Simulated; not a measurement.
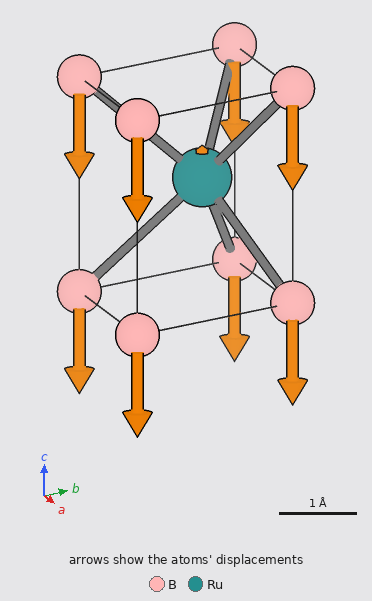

The lowest optical mode of crystalline BRu (a generated structure), space group P-6m2 (No. 187), at the zone centre. The orange arrows are the displacements of the atoms (eigenvector over the root of the mass), of arbitrary overall length and sign. Style: ball-and-stick. Shown: the cell of the calculation, slightly off an axis.

Method: DFT PBE, scalar-relativistic, plane waves, PAW.

Input
```yaml
crystal:
  lattice:
    - [2.8704780919, 0.0, 0.0]
    - [-1.435239046, 2.4859069486, 0.0]
    - [0.0, 0.0, 2.8542182031]
  atoms:
    - { symbol: B, position: [0.0, 0.0, 0.0] }
    - { symbol: Ru, position: [0.3333333333, 0.6666666667, 0.5] }
basis:
  ecutwfc: 420
kpoints:
  mp_grid: { grid: [24, 24, 20] }
hamiltonian:
  xc: pbe
scf:
  occupations: { method: fermi_dirac, width: 0.15 }
output:
  eigenvalues: true
phonons:
  method: dfpt
  eigenvectors: true
```

Launched with:
```bash
dft run input.yaml --threads 1 --pin off --max-ram 2560MiB --backend cpu --events-out ev --progress --plain --runs-dir out
```

The frequencies depend somewhat on the k-mesh and the smearing.

### Is this crystal at a minimum with respect to the drawn distortion?

Yes: this softest mode has a real frequency, and so have all others here. That speaks for this wave vector alone: the rest of the zone isn't judged here. This is the A₂″ mode at 65.3 meV, the lowest optical level, infrared-active by symmetry. The B sublattice moves against the Ru sublattice, along c; the kinetic energy is shared as B 90 %, Ru 10 %. In this calculation the crystal has no gap, so free carriers would screen its infrared response.

The PBE phonon run behind this needed 2 min (wall time) on one thread of Intel Xeon 6975P-C (Granite Rapids), with a peak memory of 1.6 GiB. The host was shared, and the program was a development build.
